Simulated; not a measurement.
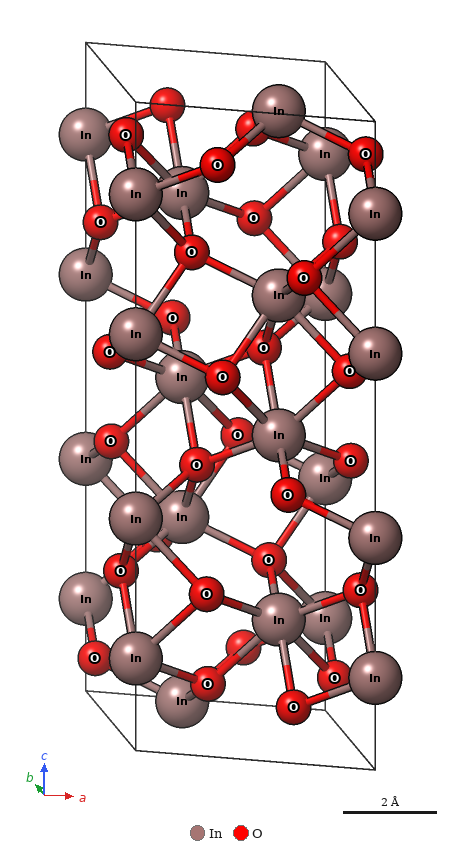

The image is a ball-and-stick drawing of a crystal, viewed slightly off an axis. The conventional unit cell is drawn as a box.

The composition is In$_{2}$O$_{3}$.

Question: Which known structure type is this?

Answer: Corundum.

Question: What is In bonded to?

Answer: Each In has six O at about 2.1 to 2.3 Å.

Question: What lies around O?

Answer: Four In at about 2.1 to 2.3 Å.

The cell started as a structure as deposited in the Crystallography Open Database. Earlier steps of the study may have refined or changed the cell and positions. It went into a calculation with the program.

Time and hardware: the run behind this (40 atoms in its input) took 6.6 min of wall time on one thread of Arm Neoverse V2. The host was shared, and the program was a development build.
